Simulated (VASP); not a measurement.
# Geometry relaxation, with input and output: Rh (part 2 of 3)

Continued. System: Rh (P6₃/mmc, 2 atoms in the cell). Method: Kohn-Sham DFT of a periodic cell, BLYP, VASP PAW PBE potentials, recommended, no spin polarisation (VASP 6.6.1); cutoff 600 eV, 13×13×7 k-mesh, fermi-dirac of 0.1 eV. The structure was built on a prototype by a generator; it need not be a known phase.

Geometry of the input (Å; fractional positions):
```
2.6892  0.0000  0.0000
-1.3446  2.3289  0.0000
0.0000  0.0000  4.3915
Rh 0.3333  0.6667  0.2500
Rh 0.6667  0.3333  0.7500
```

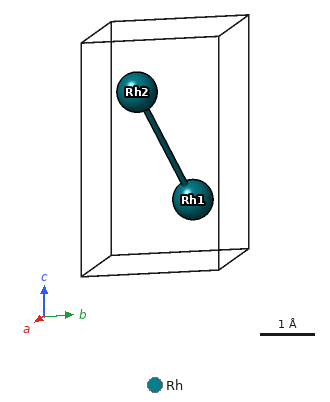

Figure 1. The starting structure (ball-and-stick view of the cell of the calculation, seen slightly off an axis; atoms are numbered from 1 in the order of the input).

**Parts of OUTCAR, continued**
```
  Cartesian coordinates                     Fractional coordinates (reciprocal lattice)
     0.028604510  0.016514821  0.000000000     0.076923077  0.000000000  0.000000000
     0.000000000  0.033029643  0.000000000     0.000000000  0.076923077  0.000000000
     0.000000000  0.000000000  0.032530717     0.000000000  0.000000000  0.142857143

  Length of vectors
     0.033029643  0.033029643  0.032530717

  Shift w.r.t. Gamma in fractional coordinates (k-lattice)
     0.000000000  0.000000000  0.000000000

 Subroutine IBZKPT returns following result:
 ===========================================

 Found     84 irreducible k-points:

 Following reciprocal coordinates:
            Coordinates               Weight
  0.000000  0.000000  0.000000      1.000000
  0.076923  0.000000  0.000000      6.000000
  0.153846  0.000000  0.000000      6.000000
  0.230769  0.000000  0.000000      6.000000
  0.307692  0.000000  0.000000      6.000000
  0.384615  0.000000  0.000000      6.000000
  0.461538  0.000000  0.000000      6.000000
  0.076923  0.076923  0.000000      6.000000
  0.153846  0.076923  0.000000     12.000000
  0.230769  0.076923  0.000000     12.000000
  0.307692  0.076923  0.000000     12.000000
  0.384615  0.076923  0.000000     12.000000
  0.461538  0.076923  0.000000      6.000000
  0.153846  0.153846  0.000000      6.000000
  0.230769  0.153846  0.000000     12.000000
  0.307692  0.153846  0.000000     12.000000
  0.384615  0.153846  0.000000     12.000000
  0.230769  0.230769  0.000000      6.000000
  0.307692  0.230769  0.000000     12.000000
  0.384615  0.230769  0.000000      6.000000
  0.307692  0.307692  0.000000      6.000000
  0.000000  0.000000  0.142857      2.000000
  0.076923  0.000000  0.142857     12.000000
  0.153846  0.000000  0.142857     12.000000
 [... further k-points ...]
   k-points           NKPTS =     84   k-points in BZ     NKDIM =     84   number of bands    NBANDS=     19
   number of dos      NEDOS =    301   number of ions     NIONS =      2
   total plane-waves  NPLWV =  20736
   dimension x,y,z NGX =    24 NGY =   24 NGZ =   36
   dimension x,y,z NGXF=    48 NGYF=   48 NGZF=   72
   ions per type =               2
   NGX,Y,Z   is equivalent  to a cutoff of  14.84, 14.84, 13.63 a.u.
   NGXF,Y,Z  is equivalent  to a cutoff of  29.67, 29.67, 27.26 a.u.
 SYSTEM =  unknown system
   PREC   = accura    normal or accurate (medium, high low for compatibility)
   ISTART =      0    job   : 0-new  1-cont  2-samecut
   ICHARG =      2    charge: 1-file 2-atom 10-const
   ISPIN  =      1    spin polarized calculation?
   LNONCOLLINEAR =      F non collinear calculations
   LSORBIT =      F    spin-orbit coupling
   LASPH  =      T    aspherical Exc in radial PAW
   ENCUT  =  600.0 eV  44.10 Ry    6.64 a.u.   5.37  5.37  8.77*2*pi/ulx,y,z
   NELM   =     60;   NELMIN=  2; NELMDL= -5     # of ELM steps
   EDIFF  = 0.1E-05   stopping-criterion for ELM
   LREAL  =      F    real-space projection
   EDIFFG = -.1E-01   stopping-criterion for IOM
   NSW    =     80    number of steps for IOM
   IBRION =      2    ionic relax: 0-MD 1-quasi-New 2-CG
   NFREE  =      1    steps in history (QN), initial steepest desc. (CG)
   ISIF   =      3    stress and relaxation
   ISYM   =      2    0-nonsym 1-usesym 2-fastsym
   POTIM  = 0.5000    time-step for ionic-motion
   TEBEG  =    0.0;   TEEND  =   0.0 temperature during run
   PSTRESS=    0.0 pullay stress
   NELECT =      30.0000    total number of electrons
   NUPDOWN=      -1.0000    fix difference up-down
   EMIN   =  10.00;   EMAX   =-10.00  energy-range for DOS
   EFERMI =   0.00;   METHOD = LEGACY
   ISMEAR =    -1;   SIGMA  =   0.10  broadening in eV -4-tet -1-fermi 0-gaus
   EFERMI_NEDOS =   21; number of points for ismear=-14 and -15
   IALGO  =     68    algorithm
   IMIX   =      4    mixing-type and parameters
     AMIX     =   0.40;   BMIX     =  1.00
     AMIX_MAG =   1.60;   BMIX_MAG =  1.00
  volume/ion in A,a.u.               =      13.75        92.80
  Fermi-wavevector in a.u.,A,eV,Ry     =   1.685211  3.184586 38.639656  2.839935
  Thomas-Fermi vector in A             =   2.768095
   LORBIT       =      0    0 simple, 1 ext, 2 COOP (PROOUT), +10 PAW based schemes
   GGA     = B5    functional components
   LHFCALC =     F    Hartree Fock is set to
   AEXX    =    0.0000 exact exchange contribution
   IVDW    =     0    specifies the selected vdW correction
   LEPSILON=     F    determine dielectric tensor
   LRPA    =     F    only Hartree local field effects (RPA)
 conjugate gradient relaxation of ions
 non-spin polarized calculation
 RMM-DIIS sequential band-by-band and
  energy-cutoff  :      600.00
  volume of cell :       27.50
 maximum number of plane-waves:       941
 NGX is ok and might be reduce to    24
   NGX = 11   NGY = 11   NGZ = 17

--------------------------------------- Ionic step        1  -------------------------------------------

 number of electron      30.0000003 magnetization

 Free energy of the ion-electron system (eV)
  ---------------------------------------------------
  ext. energy  EPLUGINS =         0.00000000
  ---------------------------------------------------
  free energy    TOTEN  =       -12.16087358 eV

  energy without entropy =      -12.04849511  energy(sigma->0) =      -12.10468435

------------------------ aborting loop because EDIFF is reached ----------------------------------------

  FORCE on cell =-STRESS in cart. coord.  units (eV):
  Direction    XX          YY          ZZ          XY          YZ          ZX
  --------------------------------------------------------------------------------------
  -------------------------------------------------------------------------------------
  Total        3.9097510      3.9097510      3.3607655      0.0000000      0.0000000      0.0000000
  in kB      227.7594686    227.7594686    195.7787510      0.0000000      0.0000000      0.0000000
  external PRESSURE =     217.0992294 kB  Pullay stress =       0.0000000 kB

 VOLUME and BASIS-vectors are now :
 -----------------------------------------------------------------------------
  energy-cutoff  :      600.00
  volume of cell :       27.50
      direct lattice vectors                 reciprocal lattice vectors
     2.689194046  0.000000000  0.000000000     0.371858625  0.214692677  0.000000000
    -1.344597023  2.328910359  0.000000000     0.000000000  0.429385354  0.000000000
     0.000000000  0.000000000  4.391453877     0.000000000  0.000000000  0.227715018

 POSITION                                       TOTAL-FORCE (eV/Angst)
 -----------------------------------------------------------------------------------
     -0.00000      1.55261      1.09786        -0.000000      0.000000      0.000000
      1.34460      0.77630      3.29359         0.000000     -0.000000      0.000000
 -----------------------------------------------------------------------------------
    total drift:                               -0.000000      0.000000     -0.000000

  FREE ENERGIE OF THE ION-ELECTRON SYSTEM (eV)
  ---------------------------------------------------
  free  energy   TOTEN  =       -12.1608735839 eV

  energy  without entropy=      -12.0484951069  energy(sigma->0) =      -12.10468435

--------------------------------------- Ionic step        2  -------------------------------------------

 number of electron      29.9999983 magnetization

 E-fermi :   8.2949     XC(G=0): -11.8166     alpha+bet :-14.5080

 val. band max:        8.2918416930   @ k =   0.3846   0.0000   0.1429
 cond. band min:       8.2992932694   @ k =   0.2308   0.1538   0.1429
 fundamental gap:      0.0074515764
 Fermi energy:         8.2948770162

 k-point     1 :       0.0000    0.0000    0.0000
  band No.  band energies     occupation
      1     -37.8015      2.00000
      2     -37.5273      2.00000
      3     -37.5273      2.00000
      4     -37.4971      2.00000
      5     -37.4810      2.00000
      6     -37.4810      2.00000
      7       2.2316      2.00000
      8       4.0523      2.00000
      9       6.2471      2.00000
     10       6.3001      2.00000
     11       6.3001      2.00000
     12       6.6346      2.00000
     13       6.6346      2.00000
     14       7.0122      1.99999
     15       7.0122      1.99999
     16       8.3932      0.54442
     17       8.3932      0.54442
     18       9.6819      0.00000
     19      14.7803      0.00000

 k-point     2 :       0.0769    0.0000    0.0000
  band No.  band energies     occupation
      1     -37.7961      2.00000
      2     -37.5394      2.00000
      3     -37.5313      2.00000
      4     -37.4996      2.00000
      5     -37.4936      2.00000
      6     -37.4831      2.00000
      7       2.3971      2.00000
      8       4.1667      2.00000
      9       6.0619      2.00000
     10       6.4079      2.00000
     11       6.4674      2.00000
     12       6.5893      2.00000
     13       6.7329      2.00000
     14       6.8979      2.00000
     15       6.9432      2.00000
     16       7.8340      1.98027
     17       8.4269      0.42156
     18      10.4537      0.00000
     19      14.7858      0.00000

 k-point     3 :       0.1538    0.0000    0.0000
  band No.  band energies     occupation
      1     -37.7804      2.00000
      2     -37.5731      2.00000
      3     -37.5423      2.00000
      4     -37.5285      2.00000
      5     -37.5070      2.00000
      6     -37.4891      2.00000
      7       2.8672      2.00000
      8       4.4512      2.00000
      9       5.8343      2.00000
     10       6.4330      2.00000
     11       6.4573      2.00000
     12       6.7181      2.00000
     13       6.7697      2.00000
     14       6.7703      2.00000
     15       7.0143      1.99999
     16       7.2676      1.99993
     17       8.5026      0.22276
     18      11.7639      0.00000
     19      14.8175      0.00000

 k-point     4 :       0.2308    0.0000    0.0000
  band No.  band energies     occupation
      1     -37.7564      2.00000
      2     -37.6208      2.00000
      3     -37.5770      2.00000
      4     -37.5574      2.00000
      5     -37.5193      2.00000
      6     -37.4979      2.00000
      7       3.5372      2.00000
      8       4.6735      2.00000
      9       5.7606      2.00000
     10       5.8133      2.00000
     11       6.3402      2.00000
     12       6.5572      2.00000
     13       6.9800      2.00000
     14       7.1883      1.99997
     15       7.2042      1.99996
     16       7.4382      1.99962
     17       8.5799      0.10932
     18      13.2209      0.00000
     19      14.9248      0.00000

 k-point     5 :       0.3077    0.0000    0.0000
  band No.  band energies     occupation
      1     -37.7272      2.00000
      2     -37.6716      2.00000
      3     -37.6277      2.00000
      4     -37.5731      2.00000
      5     -37.5360      2.00000
      6     -37.5075      2.00000
      7       4.1451      2.00000
      8       4.6020      2.00000
      9       5.2519      2.00000
     10       6.0459      2.00000
     11       6.3565      2.00000
     12       6.4345      2.00000
     13       6.7782      2.00000
     14       7.7357      1.99257
     15       7.9002      1.96209
     16       7.9345      1.94700
     17       8.6381      0.06258
     18      14.7366      0.00000
     19      15.1745      0.00000

 [... the levels of 18 k-points are left out ...]

 k-point    24 :       0.1538    0.0000    0.1429
  band No.  band energies     occupation
      1     -37.7685      2.00000
      2     -37.5697      2.00000
      3     -37.5434      2.00000
      4     -37.5397      2.00000
      5     -37.5078      2.00000
      6     -37.4917      2.00000
      7       3.0172      2.00000
      8       4.4998      2.00000
      9       5.8540      2.00000
     10       6.2412      2.00000
     11       6.3257      2.00000
     12       6.5475      2.00000
     13       6.8954      2.00000
     14       6.9152      2.00000
     15       7.0751      1.99999
     16       7.3122      1.99989
     17       8.4673      0.30253
     18      10.8801      0.00000
     19      16.0303      0.00000

 [... further k-points ...]

------------------------ aborting loop because EDIFF is reached ----------------------------------------

  FORCE on cell =-STRESS in cart. coord.  units (eV):
  Direction    XX          YY          ZZ          XY          YZ          ZX
  --------------------------------------------------------------------------------------
  -------------------------------------------------------------------------------------
  Total       -4.9787305     -4.9787305     -5.2221215     -0.0000000      0.0000000     -0.0000000
  in kB     -224.0341618   -224.0341618   -234.9863339     -0.0000000      0.0000000     -0.0000000
  external PRESSURE =    -227.6848859 kB  Pullay stress =       0.0000000 kB

 VOLUME and BASIS-vectors are now :
 -----------------------------------------------------------------------------
  energy-cutoff  :      600.00
  volume of cell :       35.61
      direct lattice vectors                 reciprocal lattice vectors
     2.942807586  0.000000000  0.000000000     0.339811548  0.196190288  0.000000000
    -1.471403793  2.548546128 -0.000000000    -0.000000000  0.392380577  0.000000000
     0.000000000  0.000000000  4.747452021    -0.000000000  0.000000000  0.210639306

 POSITION                                       TOTAL-FORCE (eV/Angst)
 -----------------------------------------------------------------------------------
     -0.00000      1.69903      1.18686        -0.000000      0.000000     -0.000000
      1.47140      0.84952      3.56059         0.000000     -0.000000      0.000000
 -----------------------------------------------------------------------------------
    total drift:                               -0.000000      0.000000     -0.000000

  FREE ENERGIE OF THE ION-ELECTRON SYSTEM (eV)
  ---------------------------------------------------
  free  energy   TOTEN  =       -11.8201866137 eV

  energy  without entropy=      -11.6526777490  energy(sigma->0) =      -11.73643218

--------------------------------------- Ionic step        3  -------------------------------------------

 number of electron      30.0000003 magnetization

------------------------ aborting loop because EDIFF is reached ----------------------------------------

  FORCE on cell =-STRESS in cart. coord.  units (eV):
  Direction    XX          YY          ZZ          XY          YZ          ZX
  --------------------------------------------------------------------------------------
  -------------------------------------------------------------------------------------
  Total       -0.0842517     -0.0842517     -0.4456456     -0.0000000      0.0000000     -0.0000000
  in kB       -4.4920705     -4.4920705    -23.7605915     -0.0000000      0.0000000     -0.0000000
  external PRESSURE =     -10.9149109 kB  Pullay stress =       0.0000000 kB

 VOLUME and BASIS-vectors are now :
 -----------------------------------------------------------------------------
  energy-cutoff  :      600.00
  volume of cell :       30.05
      direct lattice vectors                 reciprocal lattice vectors
     2.773721292  0.000000000  0.000000000     0.360526489  0.208150066  0.000000000
    -1.386860646  2.402113102 -0.000000000    -0.000000000  0.416300131  0.000000000
     0.000000000  0.000000000  4.510105045    -0.000000000  0.000000000  0.221724326
```

The BLYP cell relaxation behind this (2 atoms in its input) took 4.5 min of wall time on one MPI rank of AMD EPYC 9R45 (Zen 5). The command was `mpirun -np 1 vasp_std > vasp.out`. The host was shared with other jobs.
